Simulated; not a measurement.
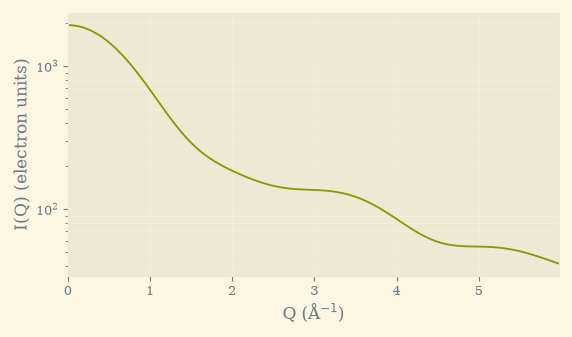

Elastic X-ray scattering of a randomly oriented, rigid molecule, calculated with the Debye equation from neutral-atom form factors (independent atoms, no Compton part, no vibration). The geometry is the end point of an optimisation (RKS PBE-D4/6-31G); it may be a saddle point or a higher isomer. It contains O, H, F, C.

How many electrons does the independent-atom model of the molecule hold?

I(0) is the square of the electron number: I(0) = 1940, so about 44 electrons, the count of CH3F3O.

What radius of gyration does the initial fall-off give?

From I(Q) ≈ I(0) exp(−Q²R²/3) at small Q, R ≈ 1.83 Å. It is larger than the electron-weighted radius of the nuclear positions alone (1.72 Å), because each atom's electron cloud adds to it.

The PBE-D4/6-31G relaxation behind this (8 atoms in its input) needed 49 s (wall time) on one thread of Arm Neoverse V2, with a peak memory of 0.13 GiB. The host was shared, and the program was a development build.
